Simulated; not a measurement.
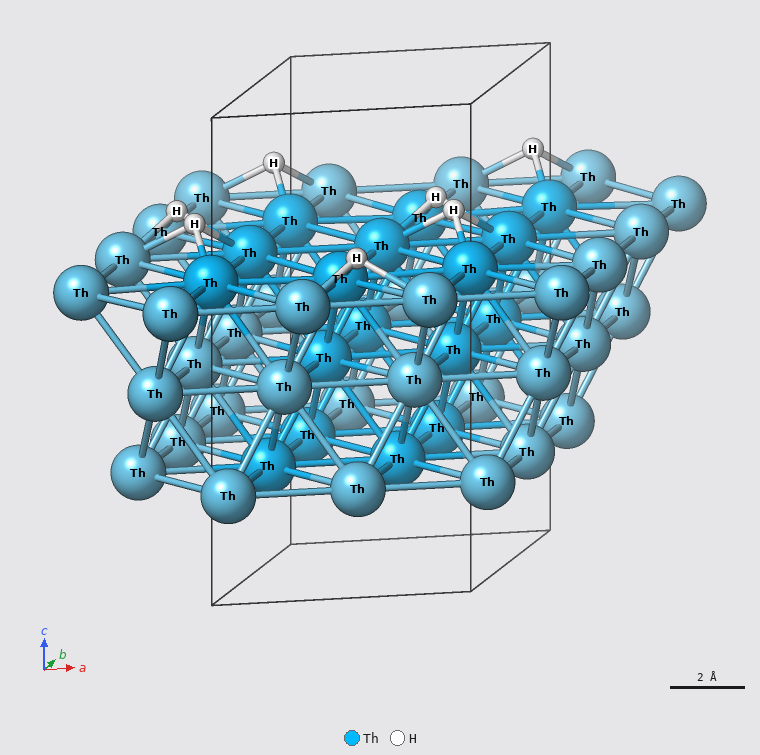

Figure 1. The structure as given in the input (ball-and-stick view of the cell of the calculation, with the vacuum cut short, seen slightly off an axis; neighbours outside the cell are drawn fainter).

# Nudged elastic band, with input and output: Th6H (part 1 of 2)

System: Th6H (slab, 14 atoms in the cell).
Method: DFT LDA, scalar-relativistic, plane waves, PAW, no spin polarisation.

The input holds or restrains some coordinates. It belongs to a series of runs on one base structure; here: band between the two ends.

**What the program printed**
```
Warning: neb: disabling space-group detection — the band's intermediate images generally break the endpoint symmetry, so no spatial operation reduces the k-mesh or symmetrises the density, except that a semilocal band can use its path's symmetry ahead of convergence; time reversal is kept, so that k and −k are solved as one point where they differ and the mesh holds both, and exact exchange and, on two spinor components, a DFT+U term hold to it where the run has them: on two components no moment then forms, and a state that bears one, which a typed moment (crystal.atoms[].spin; refused beside efield: under a hybrid functional) reaches, can lie lower, under hf by electronvolts; crystal.symmetry.detect: false (a key that needs symmetry detection or time reversal refuses this as the deck is read) with time_reversal: false beside it drops time reversal too
Engine: dft, x86_64-unknown-linux-gnu
Pseudopotentials: kind: paw
Pseudopotential: Th, paw, valence charge 12, recommended cutoff 420 eV (normal), Th.paw
Pseudopotential: H, paw, valence charge 1, recommended cutoff 420 eV (normal), H.paw
Functional definition: SPW92
  exchange = slater_x
  correlation = pw_c
parallel-image band execution: 2 concurrent image workers
NEB image 0
Crystal: 14 atoms, lattice volume = 843.267 Å³
Basis set: ecut = 420 eV, 16395 PW (Γ)
Bands: 88, of which v1, the nominal top of the filled ones, is band 73 counted from 1 (72 counted from 0)
Symmetry: 1 space group operations
k-points: 10 of 16 (time reversal used)
Non-local potential: Th, projectors of the file, l = 0: 3, l = 1: 2, l = 2: 2, l = 3: 3
Non-local potential: H, projectors of the file, l = 0: 2, l = 1: 1
PAW form: soft (Blöchl's): semilocal exchange-correlation on the pseudo side does not see the compensation charge
PAW frozen core: Th, regenerated for the run's functional, and the local potential with it (the file was generated under x = pbe(κ = 0.804, μ = 0.2195149727645171), c = pbe(β = 0.06672455060314922))
PAW one-centre angular grid: Th, 590 points (default); XC on 64 Gauss nodes
PAW one-centre angular grid: H, 110 points (default); XC on 64 Gauss nodes
Initial density: superposition of atomic densities (neutral atoms: chi_scale 0, normalization atom), corrected by the library's trained network
Initial wavefunctions: pseudopotential atomic-orbital guess
Functional: x = slater, c = lda
SCF iter   1: F=—  HF=-154493.689145 eV  |F-HF|=—  |Δ(HF+E_count)|=         —  Δρ=6.73e-3  dr2=1.67e0  ethr=1.77e-3  ⟨swp⟩=8.0  Hψ=4762  notcnv=0
preconditioner: auto → LDOS  [metal: Δε(μ)=0.026 eV  Ē_g=11.705 eV  σ=0.100 eV  W_gap=0.15  n_scr=126 (ndim 8)  ℏωp=14.1 eV  f_vac=0.447  D(μ)=27.86/eV (n_scr^D=212)  β→1.0]
SCF iter   2: F=—  HF=-154493.588469 eV  |F-HF|=—  |Δ(HF+E_count)|=   1.01e-1  Δρ=3.60e-3  dr2=3.58e-1  ethr=1.15e-3  ⟨swp⟩=5.7  Hψ=1978  notcnv=0  defer=31
SCF iter   3: F=—  HF=-154493.541847 eV  |F-HF|=—  |Δ(HF+E_count)|=   4.66e-2  Δρ=1.05e-3  dr2=6.37e-2  ethr=2.45e-4  ⟨swp⟩=3.0  Hψ=1635  notcnv=0  defer=31
SCF iter   4: F=—  HF=-154493.537724 eV  |F-HF|=—  |Δ(HF+E_count)|=   4.12e-3  Δρ=3.68e-4  dr2=7.76e-3  ethr=4.36e-5  ⟨swp⟩=2.2  Hψ=1114  notcnv=0  defer=31
SCF iter   5: F=—  HF=-154493.537364 eV  |F-HF|=—  |Δ(HF+E_count)|=   3.60e-4  Δρ=1.16e-4  dr2=4.56e-4  ethr=5.31e-6  ⟨swp⟩=2.1  Hψ=1187  notcnv=0  defer=31
SCF iter   6: F=—  HF=-154493.537380 eV  |F-HF|=—  |Δ(HF+E_count)|=   1.65e-5  Δρ=5.26e-5  dr2=7.35e-5  ethr=3.12e-7  ⟨swp⟩=3.2  Hψ=1606  notcnv=0  defer=31
SCF iter   7: F=—  HF=-154493.537477 eV  |F-HF|=—  |Δ(HF+E_count)|=   9.70e-5  Δρ=2.21e-5  dr2=1.55e-5  ethr=5.03e-8  ⟨swp⟩=2.4  Hψ=1405  notcnv=0  defer=31
SCF iter   8: F=—  HF=-154493.537477 eV  |F-HF|=—  |Δ(HF+E_count)|=   7.94e-8  Δρ=9.52e-6  dr2=3.05e-6  ethr=1.07e-8  ⟨swp⟩=2.7  Hψ=1537  notcnv=0  defer=31
SCF iter   9: F=—  HF=-154493.537477 eV  |F-HF|=—  |Δ(HF+E_count)|=   1.97e-7  Δρ=3.27e-6  dr2=3.08e-7  ethr=2.09e-9  ⟨swp⟩=2.0  Hψ=1111  notcnv=0  defer=31
SCF iter  10: F=-154493.537477 eV  HF=-154493.537477 eV  |F-HF|=2.15e-8  |Δ(HF+E_count)|=   1.29e-8  Δρ=1.19e-6  dr2=3.51e-8  ethr=6.85e-11  ⟨swp⟩=6.6  Hψ=3469  notcnv=0
SCF 1 converged in 10 iterations: F = -154493.537477 eV  dr2 = 3.51e-8
  greatest PAW one-centre occupation: 0.983 electrons in one spin orbital (limit 2), on the Th atom at site 5 (counted from 0), in its partial waves of l = 0
NSCF: frozen V_eff on 10 k-points
NEB image 6
SCF iter   1: F=—  HF=-154493.891677 eV  |F-HF|=—  |Δ(HF+E_count)|=         —  Δρ=6.88e-3  dr2=2.71e0  ethr=1.77e-3  ⟨swp⟩=8.1  Hψ=4827  notcnv=0
preconditioner: auto → LDOS  [metal: Δε(μ)=0.032 eV  Ē_g=11.718 eV  σ=0.100 eV  W_gap=0.18  n_scr=126 (ndim 8)  ℏωp=14.1 eV  f_vac=0.445  D(μ)=22.04/eV (n_scr^D=150)  β→1.0]
SCF iter   2: F=—  HF=-154493.769545 eV  |F-HF|=—  |Δ(HF+E_count)|=   1.22e-1  Δρ=3.54e-3  dr2=4.06e-1  ethr=1.77e-3  ⟨swp⟩=4.6  Hψ=1540  notcnv=0  defer=28
SCF iter   3: F=—  HF=-154493.722475 eV  |F-HF|=—  |Δ(HF+E_count)|=   4.71e-2  Δρ=1.02e-3  dr2=5.94e-2  ethr=2.78e-4  ⟨swp⟩=3.2  Hψ=1348  notcnv=0  defer=28
SCF iter   4: F=—  HF=-154493.719496 eV  |F-HF|=—  |Δ(HF+E_count)|=   2.98e-3  Δρ=3.76e-4  dr2=5.83e-3  ethr=4.07e-5  ⟨swp⟩=2.1  Hψ=1068  notcnv=0  defer=28
SCF iter   5: F=—  HF=-154493.719091 eV  |F-HF|=—  |Δ(HF+E_count)|=   4.05e-4  Δρ=1.15e-4  dr2=2.40e-4  ethr=3.99e-6  ⟨swp⟩=2.2  Hψ=1166  notcnv=0  defer=28
SCF iter   6: F=—  HF=-154493.719123 eV  |F-HF|=—  |Δ(HF+E_count)|=   3.18e-5  Δρ=4.61e-5  dr2=4.76e-5  ethr=1.64e-7  ⟨swp⟩=3.3  Hψ=1570  notcnv=0  defer=28
SCF iter   7: F=—  HF=-154493.719250 eV  |F-HF|=—  |Δ(HF+E_count)|=   1.27e-4  Δρ=1.97e-5  dr2=1.07e-5  ethr=3.26e-8  ⟨swp⟩=2.1  Hψ=1347  notcnv=0  defer=28
SCF iter   8: F=—  HF=-154493.719250 eV  |F-HF|=—  |Δ(HF+E_count)|=   6.40e-9  Δρ=6.42e-6  dr2=1.48e-6  ethr=7.35e-9  ⟨swp⟩=2.2  Hψ=1369  notcnv=0  defer=28
SCF iter   9: F=—  HF=-154493.719250 eV  |F-HF|=—  |Δ(HF+E_count)|=   2.10e-8  Δρ=2.35e-6  dr2=1.36e-7  ethr=1.01e-9  ⟨swp⟩=2.4  Hψ=1340  notcnv=0  defer=28
SCF iter  10: F=-154493.719250 eV  HF=-154493.719250 eV  |F-HF|=1.55e-8  |Δ(HF+E_count)|=   2.06e-8  Δρ=9.57e-7  dr2=2.38e-8  ethr=6.85e-11  ⟨swp⟩=6.0  Hψ=3280  notcnv=0
SCF 2 converged in 10 iterations: F = -154493.719250 eV  dr2 = 2.38e-8
NSCF: frozen V_eff on 10 k-points
NEB end point (image 0): max|allowed force component| = 2.283e-2 eV/Å (the criterion of neb.relax_end_points is 1.000e-2)
NEB end point (image 6): max|allowed force component| = 8.533e-3 eV/Å (the criterion of neb.relax_end_points is 1.000e-2)
NEB image 1
SCF iter   1: F=—  HF=-154493.572627 eV  |F-HF|=—  |Δ(HF+E_count)|=         —  Δρ=6.75e-3  dr2=1.64e0  ethr=1.77e-3  ⟨swp⟩=7.6  Hψ=4748  notcnv=0
preconditioner: auto → LDOS  [metal: Δε(μ)=0.020 eV  Ē_g=11.697 eV  σ=0.100 eV  W_gap=0.11  n_scr=126 (ndim 8)  ℏωp=14.1 eV  f_vac=0.447  D(μ)=25.90/eV (n_scr^D=188)  β→1.0]
SCF iter   2: F=—  HF=-154493.475064 eV  |F-HF|=—  |Δ(HF+E_count)|=   9.76e-2  Δρ=3.66e-3  dr2=3.82e-1  ethr=1.12e-3  ⟨swp⟩=5.6  Hψ=2005  notcnv=0  defer=25
SCF iter   3: F=—  HF=-154493.425636 eV  |F-HF|=—  |Δ(HF+E_count)|=   4.94e-2  Δρ=1.04e-3  dr2=5.79e-2  ethr=2.61e-4  ⟨swp⟩=3.0  Hψ=1687  notcnv=0  defer=25
[...]
NEB image 2
preconditioner: auto → LDOS  [metal: Δε(μ)=0.007 eV  Ē_g=11.701 eV  σ=0.100 eV  W_gap=0.04  n_scr=126 (ndim 8)  ℏωp=14.1 eV  f_vac=0.446  D(μ)=23.58/eV (n_scr^D=174)  β→1.0]
NEB image 3
preconditioner: auto → LDOS  [metal: Δε(μ)=0.036 eV  Ē_g=11.692 eV  σ=0.100 eV  W_gap=0.20  n_scr=126 (ndim 8)  ℏωp=14.1 eV  f_vac=0.446  D(μ)=21.05/eV (n_scr^D=138)  β→1.0]
NEB image 4
preconditioner: auto → LDOS  [metal: Δε(μ)=0.023 eV  Ē_g=11.695 eV  σ=0.100 eV  W_gap=0.13  n_scr=126 (ndim 8)  ℏωp=14.1 eV  f_vac=0.446  D(μ)=20.38/eV (n_scr^D=138)  β→1.0]
NEB image 5
preconditioner: auto → LDOS  [metal: Δε(μ)=0.039 eV  Ē_g=11.711 eV  σ=0.100 eV  W_gap=0.22  n_scr=126 (ndim 8)  ℏωp=14.1 eV  f_vac=0.446  D(μ)=21.07/eV (n_scr^D=138)  β→1.0]
NEB iter   1: max|band force component| = 4.614e-1 eV/Å  barrier→ = 0.2752 eV  barrier← = 0.4569 eV  CI = image 3  Δτ_max = 0.2000 Å  (70 SCF iters)
NEB image 1
Initial density: handed on by an earlier stage of this run
Initial wavefunctions: those handed on with the density
preconditioner: auto → LDOS  [metal: Δε(μ)=0.010 eV  Ē_g=11.676 eV  σ=0.100 eV  W_gap=0.06  n_scr=126 (ndim 8)  ℏωp=14.1 eV  f_vac=0.448  D(μ)=20.91/eV (n_scr^D=138)  β→1.0]
NEB image 2
preconditioner: auto → LDOS  [metal: Δε(μ)=0.016 eV  Ē_g=11.645 eV  σ=0.100 eV  W_gap=0.09  n_scr=126 (ndim 8)  ℏωp=14.1 eV  f_vac=0.447  D(μ)=19.89/eV (n_scr^D=138)  β→1.0]
NEB image 3
preconditioner: auto → LDOS  [metal: Δε(μ)=0.043 eV  Ē_g=11.682 eV  σ=0.100 eV  W_gap=0.23  n_scr=126 (ndim 8)  ℏωp=14.1 eV  f_vac=0.447  D(μ)=19.91/eV (n_scr^D=138)  β→1.0]
NEB image 4
preconditioner: auto → LDOS  [metal: Δε(μ)=0.013 eV  Ē_g=11.661 eV  σ=0.100 eV  W_gap=0.07  n_scr=126 (ndim 8)  ℏωp=14.1 eV  f_vac=0.448  D(μ)=20.60/eV (n_scr^D=138)  β→1.0]
NEB image 5
preconditioner: auto → LDOS  [metal: Δε(μ)=0.017 eV  Ē_g=11.599 eV  σ=0.100 eV  W_gap=0.09  n_scr=126 (ndim 8)  ℏωp=14.1 eV  f_vac=0.448  D(μ)=22.41/eV (n_scr^D=150)  β→1.0]
NEB iter   2: max|band force component| = 1.565e0 eV/Å  barrier→ = 0.3779 eV  barrier← = 0.5597 eV  CI = image 2  Δτ_max = 0.1019 Å  (48 SCF iters)
[... from here on the SCF iterations and repeated set-up lines of each step are left out, up to the last step ...]
NEB image 1
NEB image 2
NEB image 3
NEB image 4
NEB image 5
NEB iter   3: max|band force component| = 3.670e-1 eV/Å  barrier→ = 0.2255 eV  barrier← = 0.4073 eV  CI = image 3  Δτ_max = 0.1639 Å  (46 SCF iters)
NEB image 1
NEB image 2
NEB image 3
NEB image 4
NEB image 5
NEB iter   4: max|band force component| = 1.891e-1 eV/Å  barrier→ = 0.2317 eV  barrier← = 0.4135 eV  CI = image 3  Δτ_max = 0.0282 Å  (40 SCF iters)
NEB image 1
NEB image 2
NEB image 3
NEB image 4
NEB image 5
NEB iter   5: max|band force component| = 7.599e-2 eV/Å  barrier→ = 0.2310 eV  barrier← = 0.4127 eV  CI = image 3  Δτ_max = 0.0285 Å  (35 SCF iters)
NEB image 1
NEB image 2
NEB image 3
NEB image 4
NEB image 5
NEB iter   6: max|band force component| = 3.150e-2 eV/Å  barrier→ = 0.2306 eV  barrier← = 0.4124 eV  CI = image 3  Δτ_max = 0.0103 Å  (32 SCF iters)
NEB image 1
preconditioner: auto → LDOS  [metal: Δε(μ)=0.017 eV  Ē_g=11.666 eV  σ=0.100 eV  W_gap=0.10  n_scr=126 (ndim 8)  ℏωp=14.1 eV  f_vac=0.448  D(μ)=27.10/eV (n_scr^D=188)  β→1.0]
NEB image 2
preconditioner: auto → LDOS  [metal: Δε(μ)=0.019 eV  Ē_g=11.697 eV  σ=0.100 eV  W_gap=0.11  n_scr=126 (ndim 8)  ℏωp=14.1 eV  f_vac=0.448  D(μ)=25.55/eV (n_scr^D=188)  β→1.0]
NEB image 3
preconditioner: auto → LDOS  [metal: Δε(μ)=0.027 eV  Ē_g=11.694 eV  σ=0.100 eV  W_gap=0.15  n_scr=126 (ndim 8)  ℏωp=14.1 eV  f_vac=0.448  D(μ)=23.50/eV (n_scr^D=174)  β→1.0]
NEB image 4
preconditioner: auto → LDOS  [metal: Δε(μ)=0.023 eV  Ē_g=11.687 eV  σ=0.100 eV  W_gap=0.13  n_scr=126 (ndim 8)  ℏωp=14.1 eV  f_vac=0.448  D(μ)=22.68/eV (n_scr^D=162)  β→1.0]
NEB image 5
preconditioner: auto → LDOS  [metal: Δε(μ)=0.041 eV  Ē_g=11.703 eV  σ=0.100 eV  W_gap=0.22  n_scr=126 (ndim 8)  ℏωp=14.1 eV  f_vac=0.448  D(μ)=23.67/eV (n_scr^D=186)  β→1.0]
NEB image 1
NSCF: frozen V_eff on 10 k-points
NEB image 2
NSCF: frozen V_eff on 10 k-points
NEB image 4
NSCF: frozen V_eff on 10 k-points
NEB image 5
NSCF: frozen V_eff on 10 k-points
NEB image 3
NSCF: frozen V_eff on 10 k-points
the band table was solved once a step of the walk had ended and its energy, with any forces and stress, was formed, with the checks that follow a solve (5640 applications of the Hamiltonian). They found nothing against the state; the energy, forces and stress were not computed again (output.eigenvalues in the input reference)
NEB iter   7: max|band force component| = 1.385e-2 eV/Å  barrier→ = 0.2305 eV  barrier← = 0.4123 eV  CI = image 3  Δτ_max = 0.0000 Å  (27 SCF iters)
```

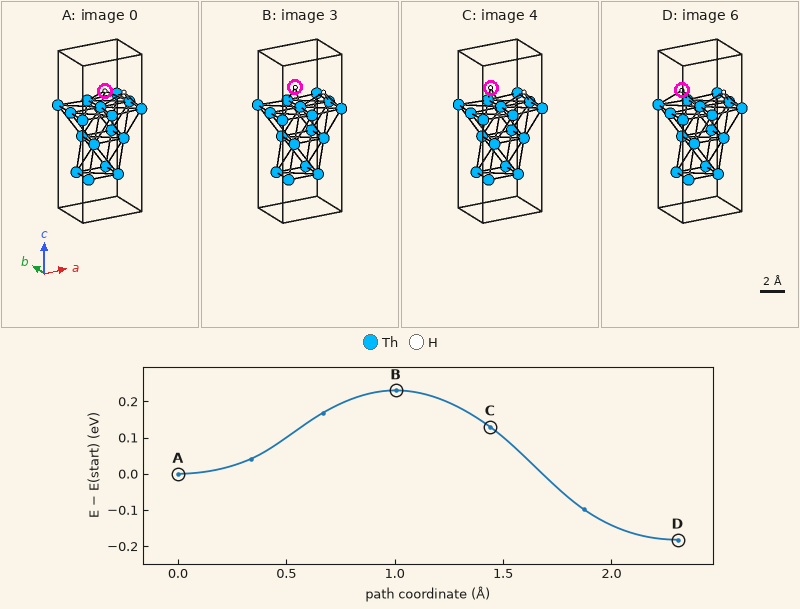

Figure 2. Images of the last band (counted from 0; ball-and-stick, simulation cell, with the vacuum cut short, seen slightly off an axis), with the moving atom and its periodic copies ringed, above the energy along the path; the line is a cubic interpolation that uses the forces. The highest image is number 3, 0.231 eV above the start and 0.412 eV above the end (the climbing image); the end lies 0.182 eV below the start. The path is 2.30 Å long, and H14 moves most (2.03 Å). The band converged in 7 iterations.

```
Free energy (F): -154493.306938 eV
Harris-Foulkes:  -154493.306938 eV  (|F-HF|=2.41e-8)
Internal energy: -154493.189343 eV  (E = F + TS)
E sigma→0 (E₀):  -154493.248140 eV
Entropy (-TS):   -0.117595 eV (-8.400 meV/atom)
Fermi energy:    5.254641 eV
--- Per-component energies (eV) ---
  E_band       = -1526.239074
  E_kinetic    = 2731.331002
  E_local      = -48602.802627  (includes V_loc(G=0)·N_el)
  E_nonlocal   = 1951.352230
  E_hartree    = 22572.904251
  E_xc         = -4643.008126
  E_vxc        = -2158.951192  (∫ρ·V_xc dr)
  E_paw        = -140288.287273  (= ΣΔE_a)
  E_vpaw       = -592.976411  (= ΣTr[D̂ρ^β])
  E_aug_tail   = -0.002265  (compensation charges beyond the density's cutoff)
  E_ewald      = 11782.432917
  E_core_change = 2.890548  (= ΣΔE_core)
[...]
  E_smearing   = -0.117595  (= −TS)
  E_closure    = -0.000000  (closes the sum)
  Σ components = -154493.306938   (vs F -154493.306938, Δ=0.00e0)
--- Forces (eV/Å), atoms counted from 1 ---
  atom   1  Th     0.05383338     0.00449965    -0.01551998
  atom   2  Th    -0.01753276    -0.02997877    -0.00444321
  atom   3  Th    -0.02136386    -0.03200953     0.05617957
  atom   4  Th    -0.02181058     0.06160937    -0.03959604
  atom   5  Th    -0.00009997    -0.00428663    -0.00184032
  atom   6  Th     0.00123613    -0.00059168    -0.00204849
  atom   7  Th     0.00518616     0.00227843     0.00288633
  atom   8  Th     0.00252546     0.00765233     0.00764776
  atom   9  Th    -0.00204558    -0.00364295    -0.00102574
  atom  10  Th    -0.00190775    -0.00613889    -0.00051819
  atom  11  Th    -0.00023118    -0.00098751     0.00057610
  atom  12  Th    -0.00077490    -0.00277760    -0.00391481
  atom  13  H      0.00212049     0.00299821    -0.00062639
  atom  14  H      0.00084539     0.00142064     0.00198167
  max |Σ_I F_I| component: 2.62e-4 eV/Å
--- Band table (eV; the first three rows and the last of 10) ---
  k-point 0: bands = ["-34.6825", "-34.6489", "-34.5419", "-34.5342", "-34.5173", "-34.5115", "-34.4418", "-34.3896", "-34.0849", "-33.9762", "-33.9727", "-33.9622", "-13.6151", "-13.5882", "-13.5756", "-13.5171", "-13.3484", "-13.3358", "-13.3278", "-13.3118", "-13.2964", "-13.2823", "-12.7031", "-12.4440", "-12.4130", "-12.3743", "-12.1582", "-12.1403", "-12.1329", "-12.0489", "-12.0403", "-12.0197", "-11.9971", "-11.9761", "-11.9501", "-11.6360", "-11.6334", "-11.5721", "-11.5606", "-11.5330", "-11.5166", "-11.4940", "-11.4017", "-11.3873", "-11.3794", "-11.3162", "-11.0711", "-11.0698", "0.0616", "0.9036", "1.3959", "2.1761", "2.2663", "2.2769", "2.4119", "2.6568", "2.7514", "2.7948", "2.9644", "3.0746", "3.2164", "3.2645", "3.2943", "3.6644", "3.9302", "4.5771", "4.7044", "4.9044", "5.1196", "5.4269", "5.4647", "5.6142", "5.6873", "5.7478", "5.7930", "5.8305", "5.9276", "5.9383", "6.0340", "6.0566", "6.0729", "6.1169", "6.1497", "6.1610", "6.1853", "6.2255", "6.2886", "6.3084"]
```

Time and hardware: the LDA path search behind this (14 atoms in its input) took 11 min (wall time) on 4 threads of Intel Xeon Platinum 8259CL (Skylake/Cascade Lake), with a peak memory of 3.6 GiB. The command was `dft run input.yaml --threads 4 --pin off --max-ram 10240MiB --backend cpu --events-out ev --progress --plain --runs-dir out`. The host was shared, so the time is rough. The program was a development build.
